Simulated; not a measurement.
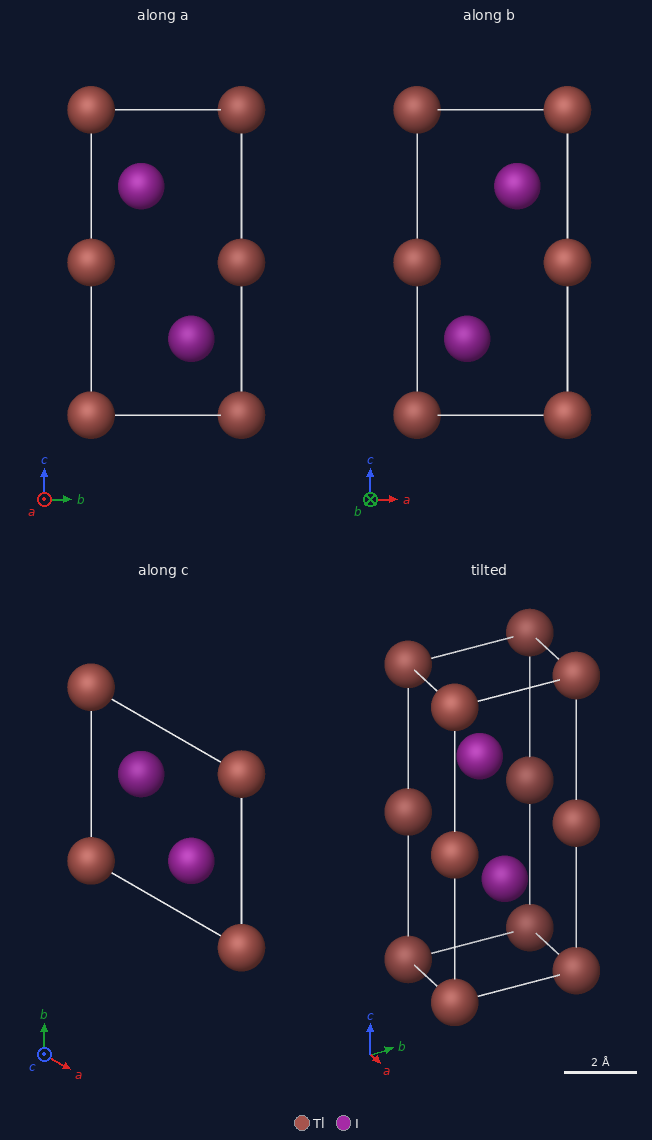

An orthographic spheres-only view of the structure, along the a axis, along the b axis, along the c axis and slightly off an axis. The parallelepiped is the conventional unit cell.

Lattice parameters: a = 4.865 Å, b = 4.865 Å, c = 8.553 Å, α = 90.00°, β = 90.00°, γ = 120.00°.

Question: Express the structure as a table of Wyckoff sites.

Answer: Space group P6_3/mmc (No. 194).
| atom | site | x | y | z |
| --- | --- | --- | --- | --- |
| Tl | 2a | 0.0000 | 0.0000 | 0.0000 |
| I | 2c | 0.3333 | 0.6667 | 0.2500 |

The structure comes from a structure type filled with these elements by a generator (whether the compound takes this form wasn't checked). Earlier steps of the study may have refined or changed the cell and positions. It was set up as input for a calculation with the program.

Cost: the run behind this (4 atoms in its input) was stopped at its time limit after 31 min of wall time on 2 threads of Arm Neoverse V1, with a peak memory of 2.1 GiB. The host was shared with other jobs. The program was a development build.
